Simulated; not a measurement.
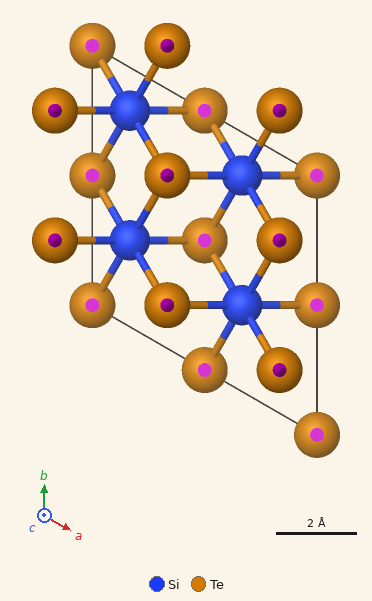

A relaxation of a slab of composition SiTe2 (coarse preliminary run). The starting structure is drawn; purple arrows show the displacements (the part carried along by the change of the cell is left out), 3 times their true length.

The picture is a ball-and-stick view of the 2 × 2 repeat of the cell, outlined in the plane, without the vacuum, seen along the c axis.

All numbers below come from DFT PBE, scalar-relativistic, plane waves, PAW.

Input file:
```yaml
crystal:
  lattice:
    - [3.265137, 0.0, 0.0]
    - [-1.632569, 2.827692, 0.0]
    - [0.0, 0.0, 18.0]
  atoms:
    - { symbol: Si, position: [0.33333333, 0.66666667, 0.5] }
    - { symbol: Te, position: [0.66666667, 0.33333333, 0.57471675] }
    - { symbol: Te, position: [0.0, 0.0, 0.42528325] }
  periodic: [true, true, false]
basis:
  ecutwfc: 420
kpoints:
  mp_grid: { grid: [6, 6, 1] }
hamiltonian:
  xc: pbe
scf:
  occupations: { method: gaussian, width: 0.1 }
output:
  forces: true
  stress: true
  eigenvalues: true
relax:
  adjacent_minimum: "off"
  f_tol: 0.05
  max_steps: 80
  cell: { stress_2d_tol: 0.02 }
```

Command:
```bash
dft run input.yaml --threads 4 --pin off --max-ram 11264MiB --backend cpu --events-out ev --progress --plain --runs-dir out
```

**Which element moves most?**

Tellurium: up to 0.28 Å, against 0.00 Å for silicon.

**What did the optimiser do to the structure, and how much energy did it gain?**

After 8 accepted moves (10 points after the start) the energy has fallen by 5.051 eV per cell of the calculation. The largest force component goes from 8.5 to 0.00043 eV/Å. The SCF was repeated twice at an unchanged geometry on a basis and grid sized afresh for the cell, which shifted the energy by 23.2 meV per cell of the calculation at most. The largest moves, 0.28 Å, are those of Te2 and Te3. Te3 goes along the normal (−c). Si stays in place. In the plane the drawn cell goes a 6.530 → 7.588 Å (+16.2 %), b 6.530 → 7.588 Å (+16.2 %). Among the contacts that change: Te2–Te3 3.285 → 3.919 Å, Te2–Te2 3.265 → 3.794 Å, Si1–Te2 2.316 → 2.727 Å. The program noted that it reset the height of the cell. Cost: 17 s on 4 threads of AMD EPYC 7R43 64-Core Processor (Zen 3) (shared host), peak memory 0.69 GiB.
